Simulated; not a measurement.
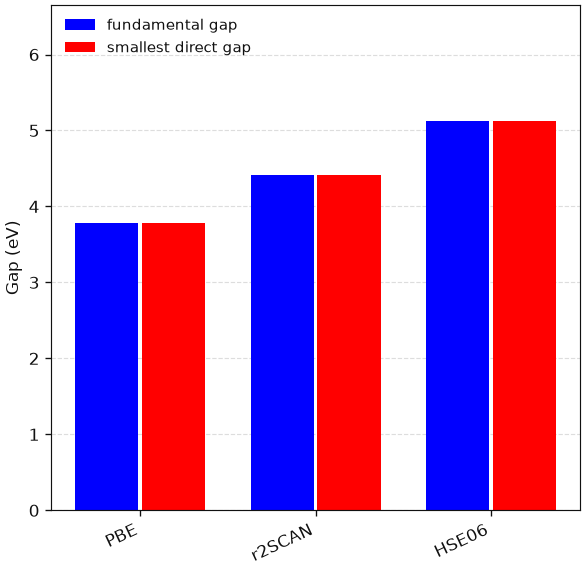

Gaps of AlN, space group Cmc2_1, 4 atoms in the cell, wurtzite type, uniaxial (x) strain +4.0%, at several levels of theory on one cell (plane waves and PAW; edges over the mesh and the special points).

### How does the gap depend on the level, and does its kind change?

In rising order: PBE 3.79 eV, r2SCAN 4.41 eV and HSE06 5.12 eV. It is direct at every level.

Time and hardware: 3 timed runs behind this (inputs of 4 atoms) took 7 s to 1.7 min of wall time each, on 4 threads of Intel Xeon at 2.5 GHz (Skylake/Cascade Lake). The hosts were shared with other jobs. The program was a development build.
